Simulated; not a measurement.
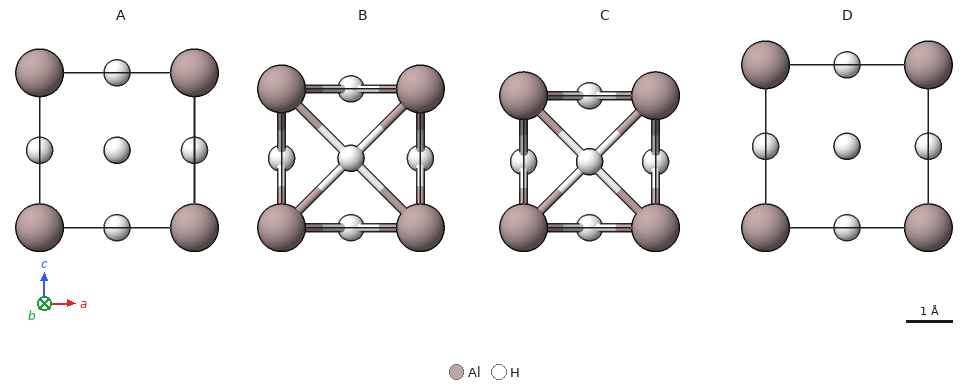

4 geometries from one relaxation of crystalline AlH₃ (built on the Cu3Au (L1_2)_221 type) (coarse preliminary run), in shuffled order. The picture is a ball-and-stick view of the cell of the calculation, seen along the b axis.

Case: Cu3Au (L1_2) type (Pm-3m, No. 221).

All numbers below come from DFT PBE, scalar-relativistic, plane waves, PAW. (plane-wave cutoff 420 eV; k-point mesh 6 × 6 × 6; occupations gaussian; smearing width 0.1 eV; no spin polarisation; cell and atoms relaxed; force threshold 0.04 eV/Å; at most 70 steps)

Put them in the order of the run, from the start to the converged end.

D, A, B, C. They are steps 0, 1, 3, 6, at +521 meV per atom, +335 meV per atom, +39.0 meV per atom relative to the last. Over 5 accepted moves (6 points after the start) the energy falls by 521 meV per atom. All forces vanish by symmetry, so only the cell relaxes. Pressure: −18.29 GPa at the start and 0.08 GPa at the end. At 1 point the geometry stayed and the basis and grid were re-selected for the new cell (energy shift of 1.6 meV per atom at most each time). No atom moves by more than 0.005 Å relative to the cell. Cell: a = b = c 3.551 → 2.878 Å (−18.9 %). Volume −46.8 %. Near-neighbour distances that change, for instance: Al–H 2.511 → 2.035 Å. The space group stays Pm-3m (No. 221).

Timing: the PBE cell relaxation behind this (4 atoms in its input) took 2.3 s of wall time on one thread of Intel Xeon 6975P-C (Granite Rapids), with a peak memory of 0.32 GiB. Launch command: `dft run input.yaml --threads 1 --pin off --max-ram 2560MiB --backend cpu --events-out ev --progress --plain --runs-dir out`. The host was shared, and the program was a development build.
